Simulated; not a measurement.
# Single-point calculation of LaTe2

- system: LaTe2 (P4/nmm, 6 atoms in the cell)
- method: DFT PBEsol, scalar-relativistic, plane waves, PAW, no spin polarisation

The structure was built on a prototype by a generator; it need not be a known phase. Figures and captions count atoms from 1; the log counts them from 0 in places.

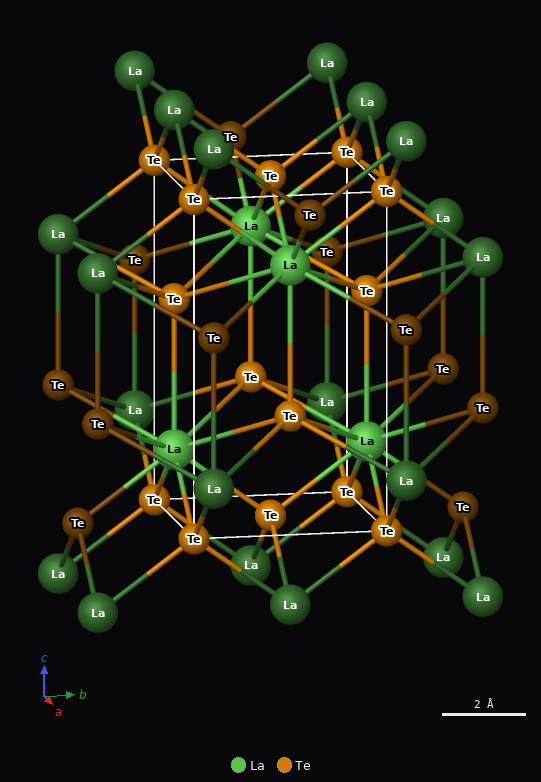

Figure 1. The structure as given in the input (ball-and-stick view of the cell of the calculation, seen slightly off an axis; neighbours outside the cell are drawn fainter). An atom can appear more than once, as a periodic image.

The input
```yaml
crystal:
  lattice:
    - [4.7627179942, 0.0, 0.0]
    - [0.0, 4.7627179942, 0.0]
    - [0.0, 0.0, 8.3967529407]
  atoms:
    - { symbol: La, position: [0.5, 0.0, 0.2058] }
    - { symbol: La, position: [0.0, 0.5, 0.7942] }
    - { symbol: Te, position: [0.5, 0.0, 0.6497] }
    - { symbol: Te, position: [0.0, 0.5, 0.3503] }
    - { symbol: Te, position: [0.0, 0.0, 0.0] }
    - { symbol: Te, position: [0.5, 0.5, 0.0] }
basis:
  ecutwfc: 420
kpoints:
  mp_grid: { grid: [4, 4, 2] }
hamiltonian:
  xc: pbesol
scf:
  occupations: { method: gaussian, width: 0.1 }
output:
  forces: true
  stress: true
  eigenvalues: true
```

Command:
```bash
dft run input.yaml --threads 4 --pin off --max-ram 10240MiB --backend cpu --events-out ev --progress --plain --runs-dir out
```

Log
```
Engine: dft, aarch64-unknown-linux-gnu
Pseudopotentials: kind: paw
Pseudopotential: La, paw, valence charge 11, recommended cutoff 420 eV (normal), La.paw
Pseudopotential: Te, paw, valence charge 16, recommended cutoff 420 eV (normal), Te.paw
Functional definition: PBEsol
  exchange = pbesol_x
  correlation = pbesol_c
Crystal: 6 atoms, lattice volume = 190.468 Å³
Basis set: ecut = 420 eV, 3685 PW (Γ), exchange–correlation on 64×64×120 points (8 copies of the dense FFT grid, shifted against one another)
Bands: 52, of which v1, the nominal top of the filled ones, is band 43 counted from 1 (42 counted from 0)
Symmetry: 16 space group operations
Space group: P4/nmm (ITA 129), of the structure as read, at distance tolerance 5.8e-5 Å
k-points: 12 of 32
Non-local potential: La, projectors of the file, l = 0: 3, l = 1: 2, l = 2: 2, l = 3: 3
Non-local potential: Te, projectors of the file, l = 0: 2, l = 1: 2, l = 2: 2, l = 3: 2
PAW form: soft (Blöchl's): semilocal exchange-correlation on the pseudo side does not see the compensation charge
PAW frozen core: La, regenerated for the run's functional, and the local potential with it (the file was generated under x = pbe(κ = 0.804, μ = 0.2195149727645171), c = pbe(β = 0.06672455060314922))
PAW frozen core: Te, regenerated for the run's functional, and the local potential with it (the file was generated under x = pbe(κ = 0.804, μ = 0.2195149727645171), c = pbe(β = 0.06672455060314922))
PAW one-centre angular grid: La, 590 points (default); XC on 64 Gauss nodes
PAW one-centre angular grid: Te, 590 points (default); XC on 64 Gauss nodes
Initial density: superposition of atomic densities (neutral atoms: chi_scale 0, normalization atom), corrected by the library's trained network
Initial wavefunctions: pseudopotential atomic-orbital guess
Functional: x = pbesol(κ = 0.804, μ = 0.12345679012345678), c = pbesol(β = 0.046)
SCF iter   1: F=—  HF=-39933.917873 eV  |F-HF|=—  |Δ(HF+E_count)|=         —  Δρ=4.72e-3  dr2=6.39e-2  ethr=1.77e-3  ⟨swp⟩=8.4  Hψ=2568  notcnv=0
preconditioner: auto → Kerker (q_TF=auto, 2.390 Å⁻¹)  [metal: Δε(μ)=0.092 eV  Ē_g=9.798 eV  σ=0.100 eV  W_gap=0.47  n_scr=38 (ndim 8)  ℏωp=17.4 eV  f_vac=0.007  D(μ)=5.13/eV (n_scr^D=36)]
SCF iter   2: F=—  HF=-39933.916239 eV  |F-HF|=—  |Δ(HF+E_count)|=   1.63e-3  Δρ=2.79e-3  dr2=2.37e-2  ethr=7.43e-5  ⟨swp⟩=2.0  Hψ=909  notcnv=0
SCF iter   3: F=—  HF=-39933.918601 eV  |F-HF|=—  |Δ(HF+E_count)|=   2.36e-3  Δρ=6.08e-4  dr2=2.41e-3  ethr=2.75e-5  ⟨swp⟩=2.8  Hψ=1037  notcnv=0  defer=2
SCF iter   4: F=—  HF=-39933.918126 eV  |F-HF|=—  |Δ(HF+E_count)|=   4.75e-4  Δρ=3.24e-4  dr2=1.02e-3  ethr=2.81e-6  ⟨swp⟩=2.2  Hψ=1113  notcnv=0  defer=2
SCF iter   5: F=—  HF=-39933.918009 eV  |F-HF|=—  |Δ(HF+E_count)|=   1.16e-4  Δρ=1.38e-4  dr2=1.11e-4  ethr=1.18e-6  ⟨swp⟩=2.0  Hψ=681  notcnv=0  defer=2
SCF iter   6: F=—  HF=-39933.918012 eV  |F-HF|=—  |Δ(HF+E_count)|=   2.99e-6  Δρ=4.50e-5  dr2=7.79e-6  ethr=1.29e-7  ⟨swp⟩=2.0  Hψ=749  notcnv=0  defer=2
SCF iter   7: F=—  HF=-39933.918004 eV  |F-HF|=—  |Δ(HF+E_count)|=   8.54e-6  Δρ=1.71e-5  dr2=1.70e-6  ethr=9.05e-9  ⟨swp⟩=2.0  Hψ=1122  notcnv=0
SCF iter   8: F=-39933.918004 eV  HF=-39933.918004 eV  |F-HF|=3.55e-8  |Δ(HF+E_count)|=   4.98e-8  Δρ=6.03e-6  dr2=9.97e-8  ethr=1.16e-10  ⟨swp⟩=13.0  Hψ=3436  notcnv=0
SCF 1 converged in 8 iterations: F = -39933.918004 eV  dr2 = 9.97e-8
  greatest PAW one-centre occupation: 0.999 electrons in one spin orbital (limit 2), on the Te atom at site 5 (counted from 0), in its partial waves of l = 2
SCF converged after 8 iterations
Free energy (F): -39933.918004 eV
Harris-Foulkes:  -39933.918004 eV  (|F-HF|=3.55e-8)
Internal energy: -39933.890146 eV  (E = F + TS)
E sigma→0 (E₀):  -39933.904075 eV
Entropy (-TS):   -0.027858 eV (-4.643 meV/atom)
Fermi energy:    10.020597 eV
--- Per-component energies (eV) ---
  E_band       = -1030.206297
  E_kinetic    = 1119.363557
  E_local      = -6305.915888  (includes V_loc(G=0)·N_el)
  E_nonlocal   = -1032.617254
  E_hartree    = 3781.398197
  E_xc         = -775.375673
  E_vxc        = -718.096643  (∫ρ·V_xc dr)
  E_paw        = -29000.032203  (= ΣΔE_a)
  E_vpaw       = -1655.727932  (= ΣTr[D̂ρ^β])
  E_aug_tail   = -0.000729  (compensation charges beyond the density's cutoff)
  E_ewald      = -7722.548433
  E_core_change = 1.838280  (= ΣΔE_core)
  E_smearing   = -0.027858  (= −TS)
  E_closure    = 0.000000  (closes the sum)
  Σ components = -39933.918004   (vs F -39933.918004, Δ=0.00e0)
--- Forces (eV/Å), atoms counted from 1 ---
  atom   1  La     0.00000000     0.00000000     4.23134789
  atom   2  La     0.00000000     0.00000000    -4.23134789
  atom   3  Te     0.00000000     0.00000000    -0.22397117
  atom   4  Te     0.00000000     0.00000000     0.22397117
  atom   5  Te     0.00000000     0.00000000    -0.00000000
  atom   6  Te     0.00000000     0.00000000     0.00000000
  max |Σ_I F_I| component: 9.16e-16 eV/Å
--- Stress (GPa, compression-positive) ---
        4.609761       0.000000       0.000000
        0.000000       4.609761       0.000000
        0.000000       0.000000       7.700328
  P = ⅓ Tr σ = 5.6399 GPa (56.399 kbar)
--- Band table (eV; the first three rows and the last of 12) ---
  k-point 0: bands = ["-26.4934", "-26.4856", "-26.4660", "-26.4406", "-26.4406", "-26.4305", "-26.4305", "-26.4298", "-26.4136", "-26.3935", "-25.6860", "-25.6853", "-25.6711", "-25.6711", "-25.6700", "-25.6700", "-25.6379", "-25.6369", "-25.6338", "-25.6333", "-22.1262", "-22.0987", "-6.5149", "-6.0187", "-6.0187", "-5.9680", "-5.9173", "-5.9173", "-1.7270", "-0.0877", "0.2734", "0.2851", "5.8560", "5.8560", "6.2180", "7.0532", "8.0629", "8.7789", "8.7789", "8.9566", "8.9566", "10.6971", "10.7158", "10.7158", "11.4519", "11.7932", "11.8522", "12.1724", "12.5056", "12.5408", "12.6253", "12.6253"]
  k-point 1: bands = ["-26.4934", "-26.4856", "-26.4660", "-26.4406", "-26.4406", "-26.4305", "-26.4305", "-26.4298", "-26.4136", "-26.3935", "-25.6860", "-25.6853", "-25.6711", "-25.6711", "-25.6700", "-25.6700", "-25.6379", "-25.6369", "-25.6338", "-25.6333", "-22.1258", "-22.0991", "-6.5028", "-6.0168", "-6.0168", "-5.9893", "-5.9192", "-5.9192", "-1.6036", "-0.1903", "-0.0876", "0.6393", "5.8566", "5.8566", "5.8654", "7.0390", "8.3879", "8.3879", "9.3665", "9.5290", "9.7196", "9.7196", "10.3659", "10.3659", "11.4645", "11.8616", "12.0900", "12.3560", "12.4703", "12.5146", "12.5669", "12.5669"]
  k-point 2: bands = ["-26.4888", "-26.4775", "-26.4693", "-26.4403", "-26.4391", "-26.4381", "-26.4331", "-26.4319", "-26.4106", "-26.3964", "-25.6858", "-25.6854", "-25.6710", "-25.6710", "-25.6702", "-25.6702", "-25.6378", "-25.6371", "-25.6336", "-25.6333", "-22.1176", "-22.0982", "-6.4861", "-6.1914", "-6.0003", "-5.9950", "-5.9757", "-5.9232", "-1.3737", "-0.2527", "0.2698", "0.3532", "6.0072", "6.1278", "6.4881", "6.9386", "8.0439", "8.1666", "8.7200", "8.8357", "9.1642", "9.5361", "9.9656", "10.1191", "11.9857", "12.1469", "12.1693", "12.3794", "12.5507", "12.5770", "12.7000", "12.7026"]
  k-point 11: bands = ["-26.4764", "-26.4764", "-26.4622", "-26.4622", "-26.4469", "-26.4469", "-26.4292", "-26.4292", "-26.3991", "-26.3991", "-25.6855", "-25.6855", "-25.6713", "-25.6713", "-25.6700", "-25.6700", "-25.6378", "-25.6378", "-25.6331", "-25.6331", "-22.0943", "-22.0943", "-6.4216", "-6.4216", "-6.0638", "-6.0638", "-6.0576", "-6.0576", "-0.4378", "-0.4378", "0.2586", "0.2586", "5.1064", "5.1064", "7.3881", "7.3881", "8.3181", "8.3181", "8.9168", "8.9168", "9.3480", "9.3480", "10.0442", "10.0442", "12.4313", "12.4313", "12.4514", "12.4514", "12.5118", "12.5118", "12.6645", "12.6645"]
```

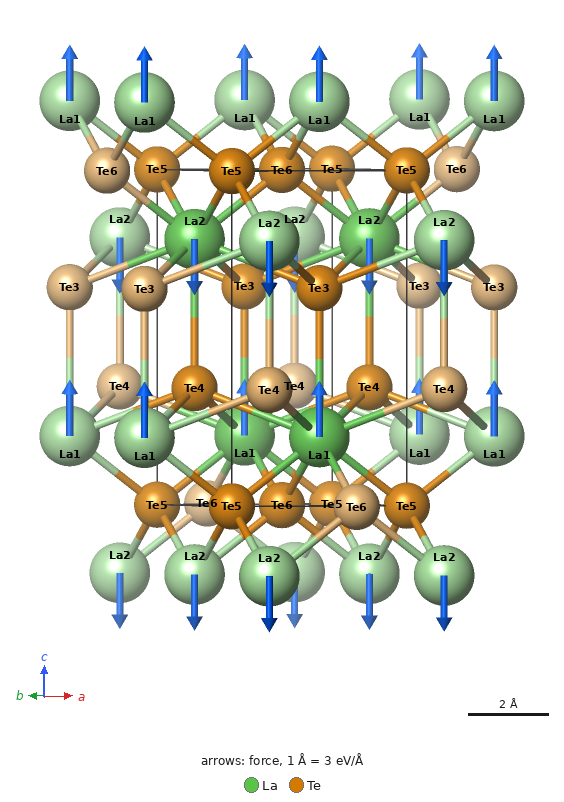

Figure 2. Forces on the atoms as blue arrows (ball-and-stick view of the cell of the calculation, seen at an oblique angle; neighbours outside the cell are drawn fainter; atoms are numbered from 1 in the order of the input); the smallest are left out. The largest act on La1, La2 (4.23 eV/Å). The geometry is not a stationary point of this energy.

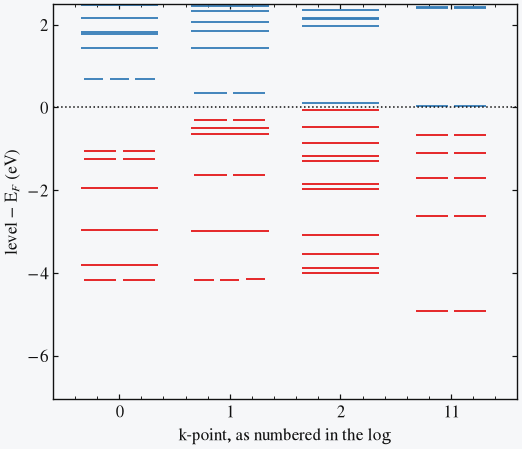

Figure 3. Kohn–Sham levels near the Fermi level (dotted) at the few k-points that the log prints; levels within 0.02 eV of each other stand side by side. The system is metallic on the full mesh.

Results in brief

```json
{"quantity": "outcome", "value": "converged"}
{"quantity": "space group (tolerance 0.01 Å)", "value": "P4/nmm (129)"}
{"quantity": "electrons treated", "value": "86"}
{"quantity": "free energy", "value": "−39933.9180 eV"}
{"quantity": "Fermi energy", "value": "10.021 eV"}
{"quantity": "gap on the k-point mesh", "value": "none (metallic)"}
{"quantity": "pressure", "value": "5.64 GPa"}
{"quantity": "largest force (length of the vector)", "value": "4.231 eV/Å"}
{"quantity": "hardware", "value": "4 threads of Arm Neoverse V2, 24 GiB of memory available, shared host"}
{"quantity": "wall time", "value": "2.3 s (CPU time 8.4 s)"}
{"quantity": "peak memory", "value": "0.6 GiB"}
```

The cell is under a pressure of 5.6 GPa at this level, so it is not at its equilibrium volume.
